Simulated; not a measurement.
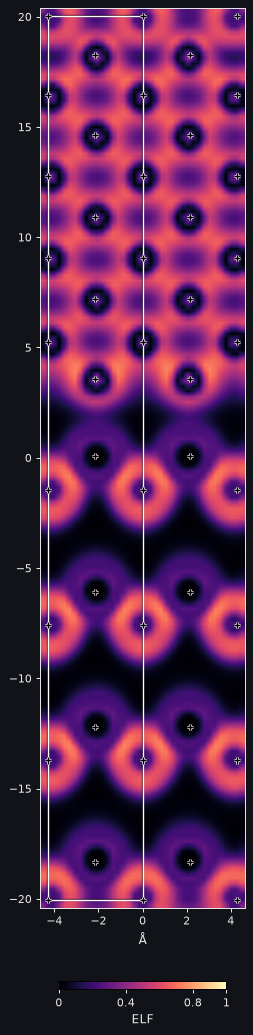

The electron localisation function on a plane through atoms (crosses mark nuclei in the plane).

Method: DFT PBEsol, scalar-relativistic, plane waves, PAW.

Candidates:
A. InAg3, a = 5.87 Å, b = 5.87 Å, c = 4.75 Å, α = 90.00°, β = 90.00°, γ = 120.00°. Space group P6₃/mmc; a generated structure, not necessarily the stable one.
B. Al18In7As8 (interface cell), a = 4.28 Å, b = 4.28 Å, c = 40.09 Å, α = 90.00°, β = 90.00°, γ = 90.00°. Computed without spin polarisation.

### Which candidate gave the map?

Candidate B: Al18In7As8 on the (010) plane of the calculation cell, which holds As, In and Al. In–As (2.63 Å): the ELF peaks at about 0.75 between the atoms. Al–Al (2.73 Å): the ELF peaks at about 0.75 between the atoms.

Cost: of two timed runs behind this (PBEsol cell relaxation), the shorter took 3.7 min of wall time and the longer 4.8 min, on 4 threads of Intel Xeon Platinum 8259CL (Skylake/Cascade Lake). Shared hosts; development build.
